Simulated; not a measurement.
CuO

```cif
data_structure
_symmetry_space_group_name_H-M 'P 1'
_symmetry_Int_Tables_number 1
_cell_length_a 2.8173
_cell_length_b 2.8173
_cell_length_c 2.7495
_cell_angle_alpha 90.000
_cell_angle_beta 90.000
_cell_angle_gamma 120.000
_cell_volume 18.90
loop_
_atom_site_label
_atom_site_type_symbol
_atom_site_fract_x
_atom_site_fract_y
_atom_site_fract_z
_atom_site_occupancy
Cu1 Cu 0.00000 0.00000 0.00000 1
O1 O 0.66667 0.33333 0.50000 1
```

Space group P-6m2; a generated structure, not necessarily the stable one; built by placing these elements on a known structure type; computed pressure about 3 GPa in this cell.

These are results of Kohn-Sham DFT of a periodic cell, PBE, built-in PAW, not measurements.

In a PAW calculation such maps are meaningful between the atoms, not at the nuclei.

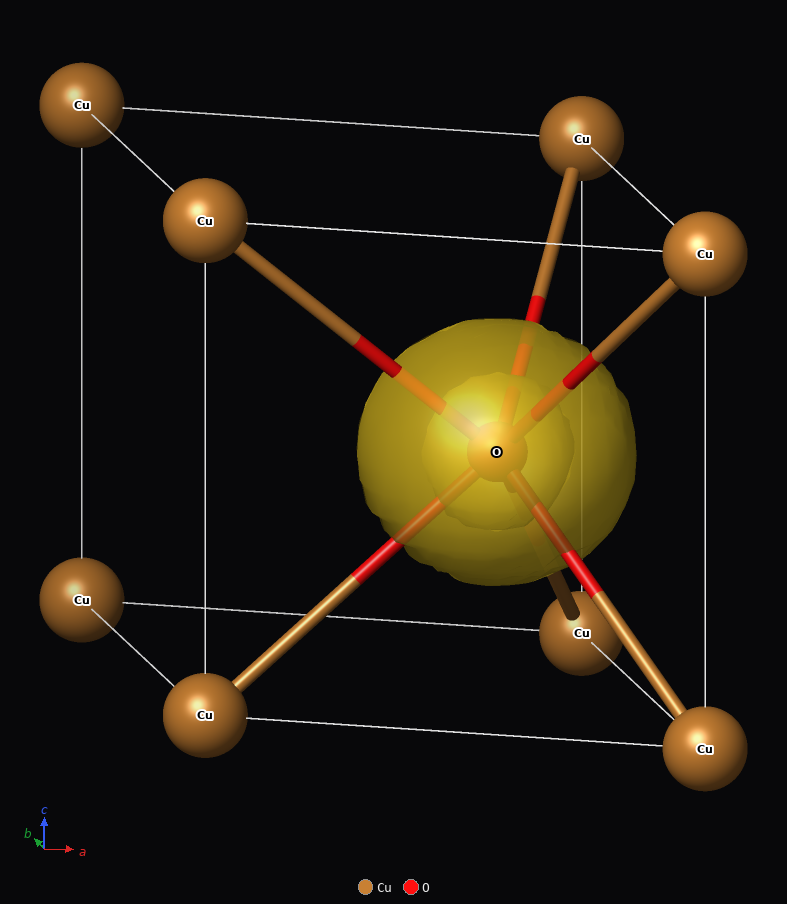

Figure 1. Isosurface of the electron localisation function at 0.75 (yellow), seen slightly off an axis. Core shells and regions of very low density are left out. Sticks mark near contacts.

> Where are the electrons localised?

The surface consists of one region wrapped around O (its valence shell), counted in one cell of 2 atoms. Any copies at cell faces, edges or corners count once.


Cu–O (2.13 Å): the ELF peaks at about 0.80 in the valence shell of O, 0.6 Å from its nucleus, and is about 0.15 at the midpoint: no shared electron pair shows on this line.

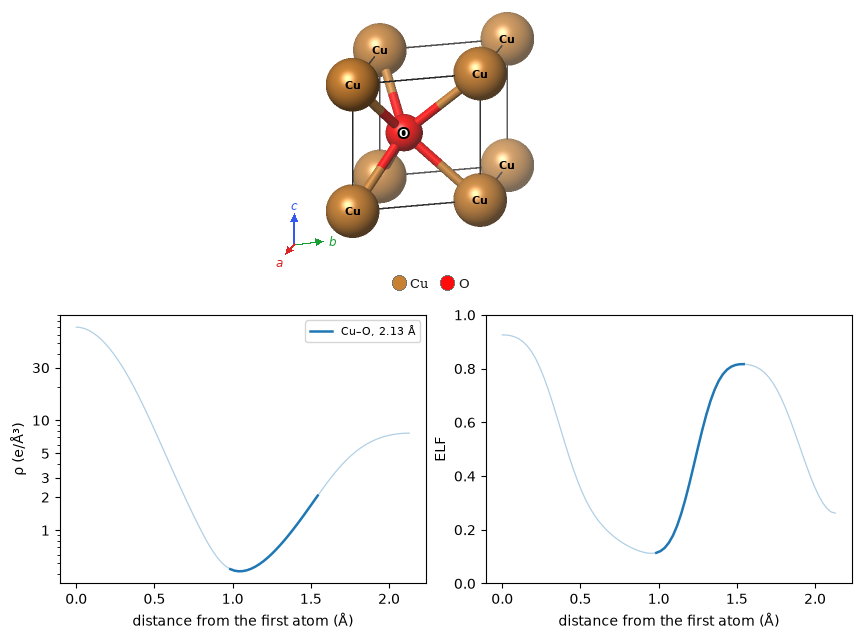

Figure 2. Valence electron density and electron localisation function along straight lines between neighbouring atoms. Thin, pale parts lie inside the atomic spheres. The structure is drawn too.

> What can be read from the curves?

Cu–O (2.13 Å): the density is about 0.43 e/Å³ at the midpoint; the ELF peaks at about 0.80 in the valence shell of O, 0.6 Å from its nucleus, and is about 0.15 at the midpoint (no localised pair shows between them).

> Does the calculation make it a metal, or give it a gap?

It has no gap at the Fermi level in this calculation; for some compounds with open d or f shells that is a failure of the functional, or of the magnetic order tried, and not a property.

A run of the PBE single point behind this (2 atoms in its input) took 0.85 s of wall time on 2 threads of AMD EPYC 9R45 (Zen 5), with a peak memory of 0.34 GiB. Command: `dft run input.yaml --threads 2 --pin off --max-ram 5120MiB --backend cpu --events-out ev --progress --plain --runs-dir out`. The host was shared, and the program was a development build.
